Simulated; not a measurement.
# HgSe2: density-of-states calculation (part 2 of 2)

The same run, continued: HgSe2 (R-3m, 3 atoms in the cell); DFT with HSE06, PAW plane waves, spin–orbit coupling; cutoff 420 eV, 4×4×4 k-mesh, Fermi–Dirac smearing of 0.0168 eV. The structure is a generated one, with these elements put on the sites of a known structure type; it need not be a known phase.

Geometry of the input (Å; fractional positions):
```
0.9497  -3.5223  0.0000
0.9497  -1.6331  -3.1208
7.0065  0.0000  0.0000
Se 0.7500  0.7500  0.7500
Se 0.2500  0.2500  0.2500
Hg 0.0000  0.0000  0.0000
```

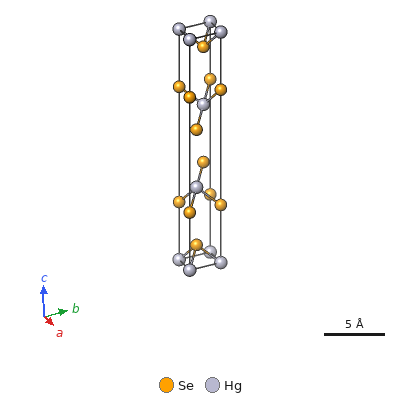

*The input geometry (ball-and-stick view of the cell 3 times as large as that of the calculation, set on its symmetry axes, seen slightly off an axis).*

## The program's output, continued
```
SCF iter   1: F=—  HF=-24770.185638 eV  |F-HF|=—  |Δ(HF+E_count)|=         —  Δρ=5.01e-5  dr2=1.79e-6  dr2_m=0.00e0 (ungated)  ethr=8.37e-7  |M|=0.00e0 ∫|m|=0.00e0 μB  |m|>n=0.0e0 m-floor=0.0e0 τ_xc=0.0e0  β_m=0.30  ⟨swp⟩=5.3  Hψ=1912  notcnv=0
preconditioner: auto → none  [insulator: Δε(μ)=0.332 eV  Ē_g=13.029 eV  σ=0.017 eV  W_gap=0.58  n_scr=28 (ndim 8)  ℏωp=20.7 eV  f_vac=0.108  D(μ)=7.90/eV (n_scr^D=110)]
SCF iter   2: F=—  HF=-24770.185641 eV  |F-HF|=—  |Δ(HF+E_count)|=   3.19e-6  Δρ=3.62e-5  dr2=5.80e-7  dr2_m=0.00e0 (ungated)  ethr=1.82e-9  |M|=0.00e0 ∫|m|=0.00e0 μB  |m|>n=0.0e0 m-floor=0.0e0 τ_xc=0.0e0  β_m=0.45  ⟨swp⟩=4.2  Hψ=2538  notcnv=0  defer=2
SCF iter   3: F=—  HF=-24770.185642 eV  |F-HF|=—  |Δ(HF+E_count)|=   9.36e-7  Δρ=1.32e-5  dr2=8.15e-8  dr2_m=0.00e0 (ungated)  ethr=5.64e-10  |M|=0.00e0 ∫|m|=0.00e0 μB  |m|>n=0.0e0 m-floor=0.0e0 τ_xc=0.0e0  β_m=0.57  ⟨swp⟩=3.7  Hψ=1990  notcnv=0  defer=10
SCF iter   4: F=—  HF=-24770.185642 eV  |F-HF|=—  |Δ(HF+E_count)|=   6.03e-8  Δρ=4.29e-6  dr2=1.52e-8  dr2_m=0.00e0 (ungated)  ethr=1.16e-10  |M|=0.00e0 ∫|m|=0.00e0 μB  |m|>n=0.0e0 m-floor=0.0e0 τ_xc=0.0e0  β_m=0.66  ⟨swp⟩=4.2  Hψ=2056  notcnv=0  defer=8
SCF iter   5: F=—  HF=-24770.185642 eV  |F-HF|=—  |Δ(HF+E_count)|=   1.64e-9  Δρ=2.38e-6  dr2=1.21e-8  dr2_m=0.00e0 (ungated)  ethr=2.85e-11  |M|=0.00e0 ∫|m|=0.00e0 μB  |m|>n=0.0e0 m-floor=0.0e0 τ_xc=0.0e0  β_m=0.55  ⟨swp⟩=3.8  Hψ=1991  notcnv=0  defer=12
SCF iter   6: F=-24770.185642 eV  HF=-24770.185642 eV  |F-HF|=5.64e-10  |Δ(HF+E_count)|=   3.41e-9  Δρ=8.83e-7  dr2=7.66e-10  dr2_m=0.00e0 (ungated)  ethr=2.30e-11  |M|=0.00e0 ∫|m|=0.00e0 μB  |m|>n=0.0e0 m-floor=0.0e0 τ_xc=0.0e0  ⟨swp⟩=3.6  Hψ=1621  notcnv=0  defer=10
SCF 3 converged in 6 iterations: F = -24770.185642 eV  dr2 = 7.66e-10
  Residual-converged pass: ⟨swp⟩=3.5  Hψ=2076  notcnv=0  max |occ|·‖R‖ = 2.6e-7 eV (tolerance 2.7e-7 eV)  dr2=7.57e-10  dr2_m=0.00e0 (ungated)  dr2_onsite=4.04e-11  max |Δocc| = 5.9e-13
hybrid outer 2: dexx = +8.240e-6 eV, tail = 1.19e-7 eV, Δε = 3.90e-3 eV (about 2.44e-4 eV left of the loop's levels), ΔF = 2.24e-3 eV/Å (tail 1.41e-3)
Projection manifold: j_resolved (fully-relativistic pseudo-atomic orbitals)
Exchange kernel: α = 0.2500, screened, ω = 0.2079 Å⁻¹, Wigner–Seitz truncation, v(0) = 1026.3697 eV·Å³, q-mesh 4×4×4, nearest image of the exchange supercell L = 14.59 Å, pair-density grid 24×24×45, without the augmentation charges, whose exchange is taken in its separable form by FFT convolution over the k-point mesh (the finest that the files' search goes to), smooth part of the exact exchange by density-matrix convolution
Frozen-core exchange: fock
SCF iter   1: F=—  HF=-24770.185642 eV  |F-HF|=—  |Δ(HF+E_count)|=         —  Δρ=2.02e-6  dr2=1.35e-9  dr2_m=0.00e0 (ungated)  ethr=1.15e-9  |M|=0.00e0 ∫|m|=0.00e0 μB  |m|>n=0.0e0 m-floor=0.0e0 τ_xc=0.0e0  β_m=0.30  ⟨swp⟩=7.1  Hψ=1853  notcnv=0
preconditioner: auto → none  [insulator: Δε(μ)=0.331 eV  Ē_g=13.029 eV  σ=0.017 eV  W_gap=0.57  n_scr=28 (ndim 8)  ℏωp=20.7 eV  f_vac=0.108  D(μ)=7.84/eV (n_scr^D=110)]
SCF iter   2: F=—  HF=-24770.185642 eV  |F-HF|=—  |Δ(HF+E_count)|=   3.47e-9  Δρ=1.61e-6  dr2=7.13e-10  dr2_m=0.00e0 (ungated)  ethr=4.78e-12 (applied; sched 1.44e-12)  |M|=0.00e0 ∫|m|=0.00e0 μB  |m|>n=0.0e0 m-floor=0.0e0 τ_xc=0.0e0  β_m=0.49  ⟨swp⟩=4.5  Hψ=2424  notcnv=0  defer=4
SCF iter   3: F=-24770.185642 eV  HF=-24770.185642 eV  |F-HF|=6.91e-11  |Δ(HF+E_count)|=   3.30e-9  Δρ=4.57e-7  dr2=8.95e-11  dr2_m=0.00e0 (ungated)  ethr=3.35e-12 (applied; sched 1.03e-12)  |M|=0.00e0 ∫|m|=0.00e0 μB  |m|>n=0.0e0 m-floor=0.0e0 τ_xc=0.0e0  ⟨swp⟩=3.5  Hψ=1684  notcnv=0  defer=6
SCF 4 converged in 3 iterations: F = -24770.185642 eV  dr2 = 8.95e-11
  Residual-converged pass: ⟨swp⟩=3.0  Hψ=1606  notcnv=0  max |occ|·‖R‖ = 2.7e-7 eV (tolerance 2.7e-7 eV)  dr2=8.91e-11  dr2_m=0.00e0 (ungated)  dr2_onsite=1.19e-11  max |Δocc| = 7.3e-13
```

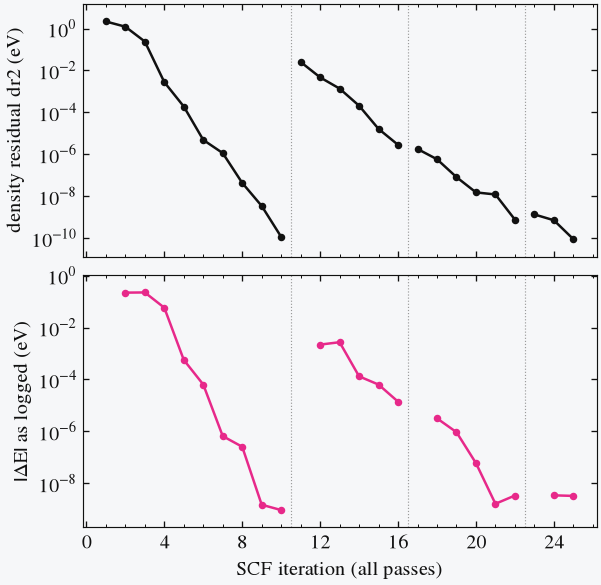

*Convergence of the self-consistent field: density residual dr2 and size of the energy change against the SCF iteration. The run starts with a semilocal functional; after that each stretch between dotted lines is one SCF of the hybrid functional between two exact rebuilds of the exchange operator by the outer loop. Early passes are stopped at a loose threshold.*

The passes take 10, 6, 6 and 3 iterations.

```
hybrid outer 3: dexx = +4.964e-9 eV, tail = 2.64e-10 eV, Δε = 2.00e-4 eV (about 2.14e-5 eV left of the loop's levels), ΔF = 1.23e-4 eV/Å (tail 7.03e-5)
hybrid SCF converged: 3 outer / 15 inner (+10 warm-up), last move |dexx| = 4.96e-9 eV, tail = 2.64e-10 eV
Magnetization: |M| = 0.0000 μB,  M = (+0.0000, +0.0000, +0.0000) μB
Absolute magnetization: 0.0000 μB (∫|m|)
  site 0: m = (+0.0000, +0.0000, +0.0000) μB, |m| = 0.0000 μB  (R = 1.11 Å)
  site 1: m = (+0.0000, +0.0000, +0.0000) μB, |m| = 0.0000 μB  (R = 1.11 Å)
  site 2: m = (+0.0000, +0.0000, +0.0000) μB, |m| = 0.0000 μB  (R = 1.11 Å)
Free energy (F): -24770.185642 eV
Frozen-core exchange: fock
Harris-Foulkes:  -24770.185642 eV  (|F-HF|=6.91e-11)
Internal energy: -24770.179363 eV  (E = F + TS)
E sigma→0 (E₀):  -24770.182503 eV
Entropy (-TS):   -0.006279 eV (-2.093 meV/atom)
Fermi energy:    8.664847 eV
--- Per-component energies (eV) ---
  E_band       = -1392.568722
  E_kinetic    = 835.964989
  E_local      = -8700.092787  (includes V_loc(G=0)·N_el)
  E_nonlocal   = -1131.622266
  E_hartree    = 4103.194372
  E_xc         = -342.349546
  E_vxc        = -363.913553  (∫ρ·V_xc dr)
  E_exx        = -213.033334  (= α·E_x^exact, valence–valence)
  E_paw        = -13644.512555  (= ΣΔE_a)
  E_vpaw       = 186.772521  (= ΣTr[D̂ρ^β])
  E_aug_tail   = -0.000299  (compensation charges beyond the density's cutoff)
  E_ewald      = -5673.791774
  E_core_change = -3.936164  (= ΣΔE_core)
  E_smearing   = -0.006279  (= −TS)
  E_closure    = -0.000000  (closes the sum)
  Σ components = -24770.185642   (vs F -24770.185642, Δ=-3.64e-12)
--- Forces (eV/Å), atoms counted from 1 ---
  atom   1  Se    -0.12727650    -0.03431795    -0.02077437
  atom   2  Se     0.12727650     0.03431795     0.02077437
  atom   3  Hg     0.00000000     0.00000000    -0.00000000
  max |Σ_I F_I| component: 6.94e-18 eV/Å
--- Stress (GPa, compression-positive) ---
        0.652894      -0.350739      -0.212320
       -0.350739       1.859123      -0.057248
       -0.212320      -0.057248       1.919039
  P = ⅓ Tr σ = 1.4770 GPa (14.770 kbar)
--- Band table (eV; the first three rows and the last of 13) ---
  k-point 0: bands = ["-110.8754", "-110.8754", "-71.7851", "-71.7851", "-53.3211", "-53.3211", "-53.3107", "-53.3107", "-43.4680", "-43.4680", "-43.4678", "-43.4678", "-43.4069", "-43.4069", "-43.4066", "-43.4066", "-42.5641", "-42.5641", "-42.5641", "-42.5641", "-42.5127", "-42.5127", "-42.5123", "-42.5123", "-42.4867", "-42.4867", "-42.4864", "-42.4864", "-6.6165", "-6.6165", "-5.3716", "-5.3716", "-0.7533", "-0.7533", "-0.7378", "-0.7378", "0.6990", "0.6990", "1.1541", "1.1541", "1.2700", "1.2700", "3.0769", "3.0769", "7.5438", "7.5438", "8.6003", "8.6003", "9.1164", "9.1164", "9.5728", "9.5728", "9.9442", "9.9442", "11.8736", "11.8736", "14.3215", "14.3215", "16.8204", "16.8204", "17.6829", "17.6829", "18.7888", "18.7888"]
  k-point 1: bands = ["-110.8755", "-110.8755", "-71.7851", "-71.7851", "-53.3211", "-53.3211", "-53.3107", "-53.3107", "-43.4680", "-43.4680", "-43.4678", "-43.4678", "-43.4068", "-43.4068", "-43.4066", "-43.4066", "-42.5641", "-42.5641", "-42.5641", "-42.5641", "-42.5126", "-42.5126", "-42.5123", "-42.5123", "-42.4867", "-42.4867", "-42.4864", "-42.4864", "-6.5392", "-6.5392", "-5.4985", "-5.4985", "-0.7531", "-0.7531", "-0.7246", "-0.7246", "0.7368", "0.7368", "1.1726", "1.1726", "1.2707", "1.2707", "3.4113", "3.4113", "6.6961", "6.6961", "8.4632", "8.4632", "9.0494", "9.0494", "9.6430", "9.6430", "10.0138", "10.0138", "12.8384", "12.8384", "14.3904", "14.3904", "16.9157", "16.9157", "17.8103", "17.8103", "18.3266", "18.3266"]
  k-point 2: bands = ["-110.8755", "-110.8755", "-71.7851", "-71.7851", "-53.3211", "-53.3211", "-53.3107", "-53.3107", "-43.4680", "-43.4680", "-43.4678", "-43.4678", "-43.4068", "-43.4068", "-43.4067", "-43.4067", "-42.5641", "-42.5641", "-42.5641", "-42.5641", "-42.5126", "-42.5126", "-42.5124", "-42.5124", "-42.4866", "-42.4866", "-42.4865", "-42.4865", "-6.4404", "-6.4404", "-5.6450", "-5.6450", "-0.7528", "-0.7528", "-0.7131", "-0.7131", "0.7681", "0.7681", "1.1912", "1.1912", "1.2715", "1.2715", "3.9569", "3.9569", "5.7446", "5.7446", "8.3834", "8.3834", "8.9910", "8.9910", "9.7068", "9.7068", "10.0749", "10.0749", "13.8019", "13.8019", "14.4254", "14.4254", "17.0222", "17.0222", "17.9551", "17.9551", "18.1297", "18.1297"]
  k-point 12: bands = ["-110.8754", "-110.8754", "-71.7849", "-71.7849", "-53.3211", "-53.3211", "-53.3146", "-53.3146", "-43.4675", "-43.4675", "-43.4674", "-43.4674", "-43.4066", "-43.4066", "-43.4066", "-43.4066", "-42.5633", "-42.5633", "-42.5633", "-42.5633", "-42.5127", "-42.5127", "-42.5127", "-42.5127", "-42.4862", "-42.4862", "-42.4862", "-42.4862", "-5.1467", "-5.1467", "-5.0797", "-5.0797", "-0.6161", "-0.6161", "-0.3457", "-0.3457", "1.0063", "1.0063", "1.2257", "1.2257", "1.4699", "1.4699", "3.1314", "3.1314", "4.8461", "4.8461", "5.9205", "5.9205", "6.6078", "6.6078", "8.0539", "8.0539", "8.2320", "8.2320", "12.1768", "12.1768", "14.5274", "14.5274", "16.2474", "16.2474", "17.8325", "17.8325", "18.8060", "18.8060"]
--- Löwdin populations: 3 sites ---
  site symbol       q [e]
     0     Se     16.4713
     1     Se     16.4713
     2     Hg     18.7613
  spilling = 0.005695 (of n_electrons = 52.000000)
--- Bader charges: 3 sites ---
  site symbol  charge [e]  shift [e]  m_x [muB]  m_y [muB]  m_z [muB]
     0     Se     -0.2022     0.0003     0.0000     0.0000     0.0000
     1     Se     -0.2022     0.0003     0.0000     0.0000     0.0000
     2     Hg      0.4044     0.0007     0.0000     0.0000     0.0000
  estimated error of the sums over rays = 6.7e-4 e
```

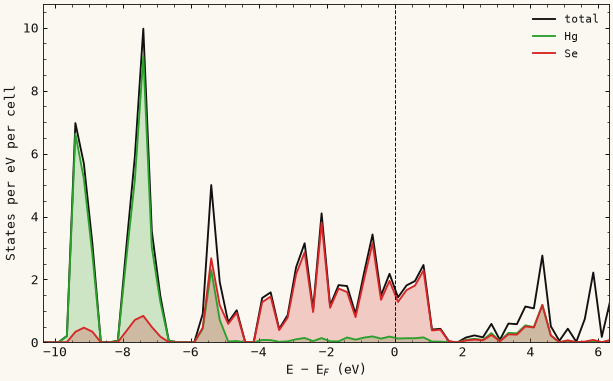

*Density of states (projected on Löwdin-orthogonalised atomic shells), with energies from the Fermi level.*

There are states at the Fermi level: a metal at this level of theory.

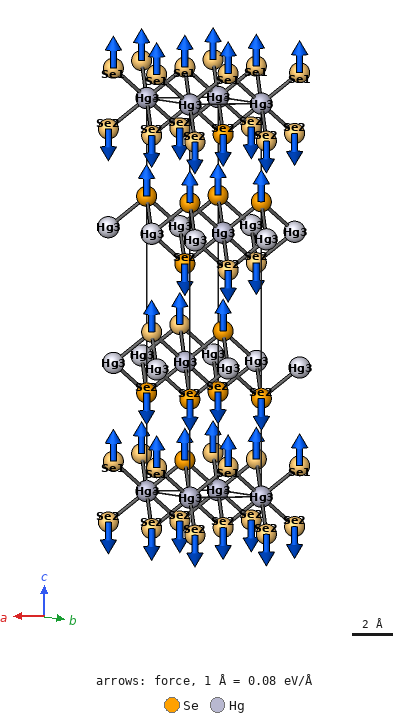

*Forces on the atoms as blue arrows (ball-and-stick view of the cell 3 times as large as that of the calculation, set on its symmetry axes, seen at an oblique angle; neighbours outside the cell are drawn fainter; atoms are numbered from 1 in the order of the input).*

The largest act on Se1, Se2 (0.13 eV/Å). 

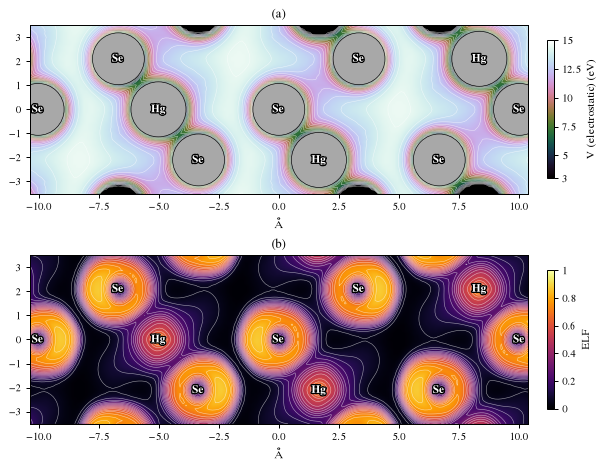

*(a) electrostatic potential (local pseudopotential plus Hartree) felt by an electron; (b) ELF on the (110) plane of the conventional cell. Grey discs, where drawn, cover atomic cores.*

Atoms in the plane: Se and Hg. Hg–Se (2.69 Å): the ELF peaks at about 0.80 in the valence shell of Se, 0.8 Å from its nucleus, and drops to about 0.25 between the two atoms (a polar contact without a shared pair, in a metal). The strong features right at Hg lie inside the PAW spheres (semicore, d or f shells) and say nothing about bonding. Outside the cores the potential energy rises away from the atoms and is highest about 2.7 Å from the nearest atoms; outside the discs it spans about 11 eV, and its zero is arbitrary. The plotted fields are those of the smooth pseudo-waves, so they aren't physical inside the PAW spheres.

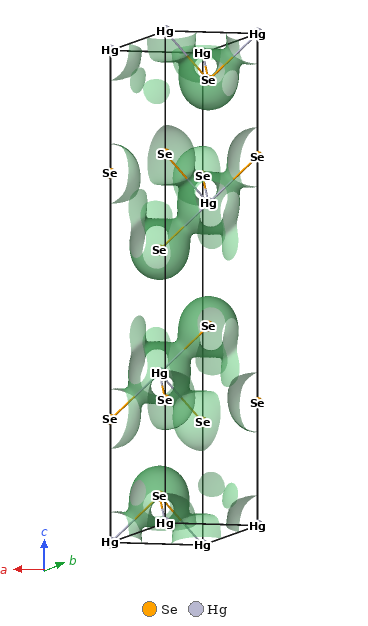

*Isosurface of the valence pseudo-density at 0.3 e/Å³ (green), seen at an oblique angle. Sticks mark near contacts. The outline is the cell set on symmetry axes.*

At this value the density is joined into sheets; it holds about 90 % of the electrons treated as valence (semicore included). On the grid the lowest density along these lines, outside the cores, is 0.4 e/Å³ (Hg–Se, 2.69 Å).

## Summary

- outcome: converged
- space group (tolerance 0.01 Å): R-3m (166)
- electrons treated: 52
- free energy: −24770.1856 eV
- Fermi energy: 8.665 eV
- net moment of the cell: 0.00 μB
- integrated absolute moment: 0.00 μB
- pressure: 1.48 GPa
- electronic character: metal
- largest force (length of the vector): 0.133 eV/Å
- hardware: 2 threads of Arm Neoverse V1, 24 GiB of memory available, shared host
- wall time: 4.3 min (CPU time 8.2 min)
- peak memory: 2.5 GiB

## Notes

The program warns: the exchange loop's threshold is looser than advised for the stress; the SCF threshold is looser than advised for the printed stress; the structure was made exactly symmetric. The k-point mesh may be coarse for a cell of this size, so the results may not be converged.
